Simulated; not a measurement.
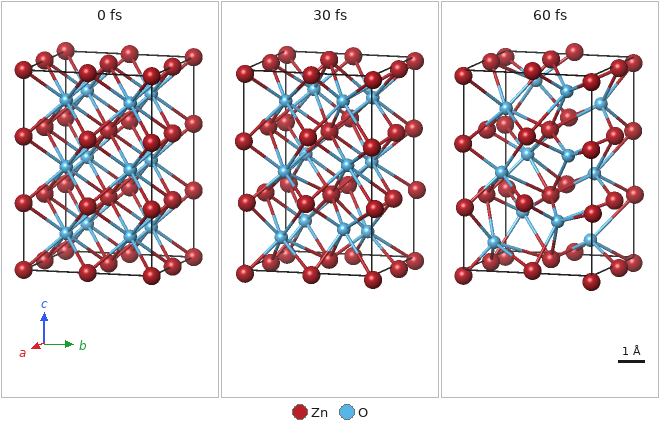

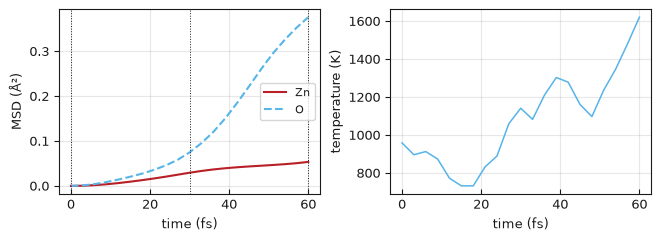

Molecular dynamics of a 24-atom cell of ZnO (built on the CsCl type), 60 fs long. Frames and the history of the run. Style: ball-and-stick. Shown: the simulation cell, slightly off an axis. Bonds to atoms that aren't drawn are left out.

These are results of DFT, PBE, plane waves, PAW, not measurements. Run with plane-wave cutoff 420 eV; k-point mesh 4 × 4 × 2; Fermi-Dirac smearing 0.086 eV; Langevin thermostat (NVT); set temperature 1000 K; time step 3 fs.

> What happens in this trajectory?

Over the second half the temperature averages 1269 K (spread ±157 K). The temperature is still climbing (849 K in the second quarter, 1356 K in the last), so the run isn't equilibrated. The potential energy still changes at the end, so equilibrium isn't shown. The potential energy in the second half lies on average 44.3 meV per atom below the first frame. Root-mean-square distances from the starting positions over the second half, with the common drift of all atoms taken out: O 0.47 Å, Zn 0.21 Å. The potential energy sinks well below that of the force-free first frame, so the starting arrangement isn't stable at these settings: the atoms shift into a lower-energy one.

Time and hardware: the PBE dynamics run behind this (24 atoms in its input) took 6.4 min of wall time on 4 threads of Arm Neoverse V1, with a peak memory of 1.3 GiB. The command was `dft run input.yaml --threads 4 --pin off --max-ram 3686MiB --backend cpu --events-out ev --progress --plain --runs-dir out`. The host was shared, and the program was a development build.
